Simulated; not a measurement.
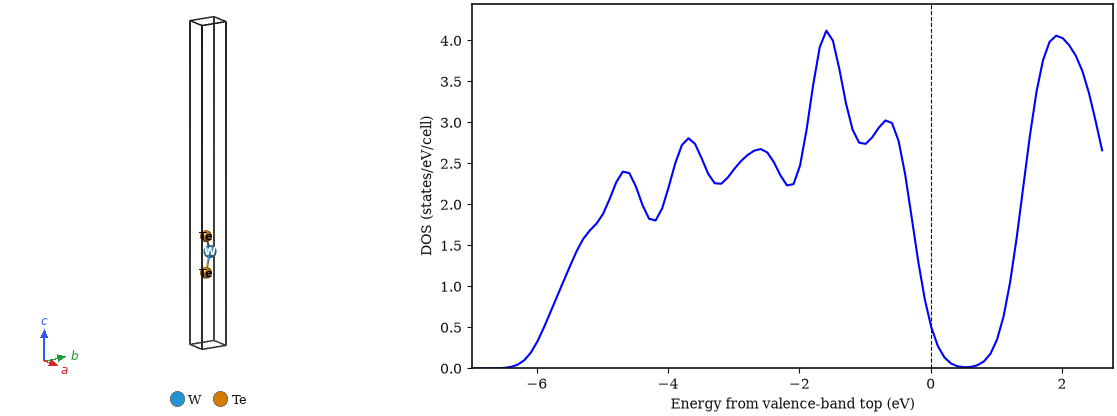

Density of states, beside the structure. Energies are counted from the top of the valence band. The DOS curve is built from the levels of the k mesh with Gaussians 0.55 eV wide, which also blur the band edges; ripples of that width can come from the mesh.

System: a single 1H layer of WTe2, 3 atoms in the cell, relaxed with r2SCAN.

```xyz
3
Lattice="3.5604 0.0000 0.0000 -1.7802 3.0834 0.0000 0.0000 0.0000 31.6987" Properties=species:S:1:pos:R:3 pbc="T T T"
W     0.0000    2.0556    9.0000
Te    1.7802    1.0278   10.7926
Te    1.7802    1.0278    7.2074
```

Method: PBE, built-in PAW set, no spin polarisation, no spin-orbit coupling, 12×12×1 k mesh, 420 eV cutoff, Fermi-Dirac smearing of 0.02 eV.

Question: Metal or insulator, going by the density of states?

Answer: There is a gap; over the k points computed it is 1.02 eV (direct to within 0.02 eV).

Question: Where is the tallest peak of the filled states in the window?

Answer: Within the window shown, the tallest peak of the filled states lies 1.6 eV under the valence-band top, at about 4.1 states per eV and cell.

Spin-orbit coupling is left out, which matters for W and Te. LDA, GGA and most meta-GGA functionals understate gaps. The sheet was built from a prototype and needn't be a known or stable phase.

Run time: the PBE band structure behind this (3 atoms in its input) needed 9.9 s (wall time) on 2 threads of AMD EPYC 7R13 (Zen 3). Command: `dft run input.yaml --threads 2 --pin off --max-ram 20275MiB --backend cpu --events-out ev --progress --plain --runs-dir out`. The host was shared, and the program was a development build.
